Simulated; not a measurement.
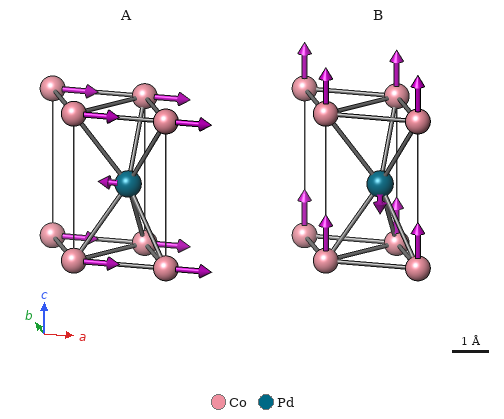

Modes of a crystal of CoPd (a generated structure), space group P-6m2 (No. 187), at the zone centre (one member of each degenerate set). The purple arrows are the displacements of the atoms (eigenvector over the root of the mass), of arbitrary overall length and sign. The picture is a ball-and-stick view of the cell of the calculation, seen slightly off an axis.

These are results of DFT PBE, scalar-relativistic, plane waves, PAW, not measurements.

The frequencies depend somewhat on the k-mesh and the smearing.

Q: Which are infrared-active and which Raman-active?

A: A is E′, infrared- and Raman-active by symmetry (131 cm⁻¹). B is A₂″, infrared-active by symmetry (246 cm⁻¹). In a metal the free carriers screen the infrared response.

Run time: the PBE phonon run behind this took 39 min of wall time on one thread of Intel Xeon at 2.5 GHz (Skylake/Cascade Lake), with a peak memory of 2.4 GiB. The host was shared with other jobs. The program was a development build.
